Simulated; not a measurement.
System: YScO3.

Input file:

```
crystal:
  lattice:
    - [2.7925384644, 1.6122728341, 4.8416632446]
    - [-2.7925384644, 1.6122728341, 4.8416632446]
    - [0.0, -3.2245456682, 4.8416632446]
  atoms:
    - { symbol: "Y", position: [0.1365079328, 0.1365079328, 0.1365079328] }
    - { symbol: "Y", position: [0.6365079328, 0.6365079328, 0.6365079328] }
    - { symbol: Sc, position: [0.3547238967, 0.3547238967, 0.3547238967] }
    - { symbol: Sc, position: [0.8547238967, 0.8547238967, 0.8547238967] }
    - { symbol: O, position: [0.9770529373, 0.5639837971, 0.2177314362] }
    - { symbol: O, position: [0.7177314362, 0.0639837971, 0.4770529373] }
    - { symbol: O, position: [0.4770529373, 0.7177314362, 0.0639837971] }
    - { symbol: O, position: [0.5639837971, 0.2177314362, 0.9770529373] }
    - { symbol: O, position: [0.2177314362, 0.9770529373, 0.5639837971] }
    - { symbol: O, position: [0.0639837971, 0.4770529373, 0.7177314362] }
basis:
  ecutwfc: 420
kpoints:
  mp_grid: { grid: [6, 6, 6] }
hamiltonian:
  xc: pbe
scf:
  occupations: { method: gaussian, width: 0.02 }
output:
  forces: true
  stress: true
  eigenvalues: true
  write_density: true
  write_potential: true
  elf: true
  volumetric_format: npy
relax:
  adjacent_minimum: "off"
  f_tol: 0.01
  max_steps: 80
  cell: { stress_tol: 0.05 }
```

Command:

```sh
dft run input.yaml --threads 1 --pin off --max-ram 2560MiB --backend cpu --events-out ev --progress --plain --runs-dir out
```

Below, planes, directions and counts refer to the conventional cell (a = 5.59 Å, b = 5.59 Å, c = 14.53 Å, α = 90.00°, β = 90.00°, γ = 120.00°).

The fields are those of the run's last geometry, not of the input's.

Space group R3c; a structure generated by program, which may or may not match a known phase.

Level of theory: DFT PBE, scalar-relativistic, plane waves, PAW.

Question: What can the converged valence pseudo-density and electron localisation function tell about the bonding?

Answer: Y–O (2.25 Å): ρ at the midpoint is about 0.47 e/Å³; the ELF peaks at about 0.85 in the valence shell of O, 0.6 Å from its nucleus, and drops to about 0.15 between the two atoms; a closed-shell, largely ionic contact.
Sc–O (2.21 Å): ρ is about 0.38 e/Å³ halfway; the ELF peaks at about 0.85 in the valence shell of O, 0.6 Å from its nucleus, and is about 0.15 at the midpoint; no localised pair shows between them.
Y–O (2.36 Å): the density is about 0.36 e/Å³ at the midpoint; the ELF peaks at about 0.85 in the valence shell of O, 0.6 Å from its nucleus, and drops to about 0.10 between the two atoms; a largely ionic contact.

Question: Does the calculation give a band gap?

Answer: It is gapped, with a Kohn–Sham gap of 4.6 eV on the k-point mesh (the band edges may lie off the mesh, which would make the gap smaller).

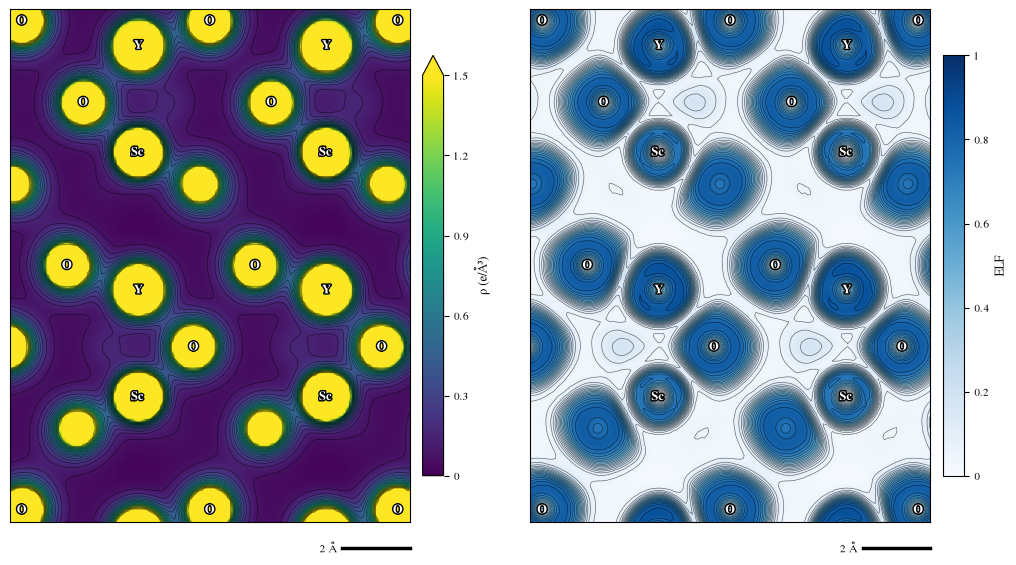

Computed valence pseudo-density and electron localisation function on the (100) plane of the conventional cell, in this order. Atoms just off the plane (O, 0.4 Å away) can leave unmarked features too.

In a PAW calculation such maps are meaningful between the atoms, not at the nuclei.

Run time: the PBE cell relaxation behind this (10 atoms in its input) took 73 s (wall time) on one thread of AMD EPYC 7R43 (Zen 3), with a peak memory of 0.53 GiB. The host was shared, so the time is rough. The program was a development build.
